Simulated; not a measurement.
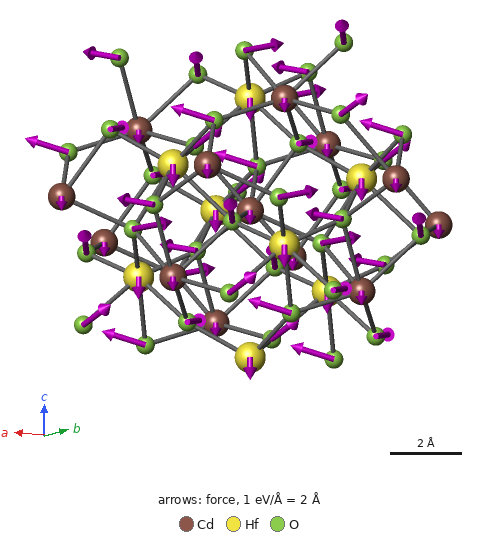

Starting geometry of a crystal of HfCdO₃ (built on the LiNbO3 type type) with the computed forces as purple arrows. Style: ball-and-stick. Shown: the atoms within 5.8 Å of the atom that moves most (axes of the conventional cell (3 times the calculation's cell)), from a free direction. Lengths and directions refer to the drawn axes.

Theory: DFT, PBEsol, plane waves, PAW. (plane-wave cutoff 420 eV; k-point mesh 4 × 4 × 4; occupations fermi dirac; smearing width 0.03 eV; no spin polarisation; cell and atoms relaxed; force threshold 0.01 eV/Å; at most 120 steps)

Q: Is this structure relaxed? If not, where do the atoms go?

A: It isn't relaxed: the largest force vector, on O atoms, is 0.65 eV/Å. The final displacements follow the starting forces only in part (cosine between the two patterns 0.74). After 7 accepted moves (9 points after the start) the energy has fallen by 71.9 meV per atom. The largest force component goes from 0.62 to 0.0011 eV/Å. The pressure goes from −11.37 to −0.01 GPa. At 2 points the geometry stayed and the basis and grid were re-selected for the new cell (energy shift of 2.7 meV per atom at most each time). The largest moves relative to the cell, 0.19 Å, are those of Cd atoms. By element the largest moves are Cd 0.19 Å, O 0.12 Å, Hf 0.06 Å. The volume changes by −7.8 %, with a = b 5.608 → 5.524 Å (−1.5 %), c 15.134 → 14.380 Å (−5.0 %). Among the contacts that change: Hf–O 2.324 → 2.131 Å, Cd–O 2.425 → 2.520 Å, Cd–O 2.259 → 2.212 Å, Hf–O 2.046 → 2.050 Å. Among the angles between lasting bonds that change: O–Cd–O 155.2° → 142.9°, Cd–O–Cd 122.4° → 114.8°, O–Cd–O 108.0° → 115.2°. The space group stays R3c (No. 161). The run took 33 s on 4 threads of Intel(R) Xeon(R) Platinum 8488C (Sapphire Rapids), on a shared host, peak memory 0.67 GiB.
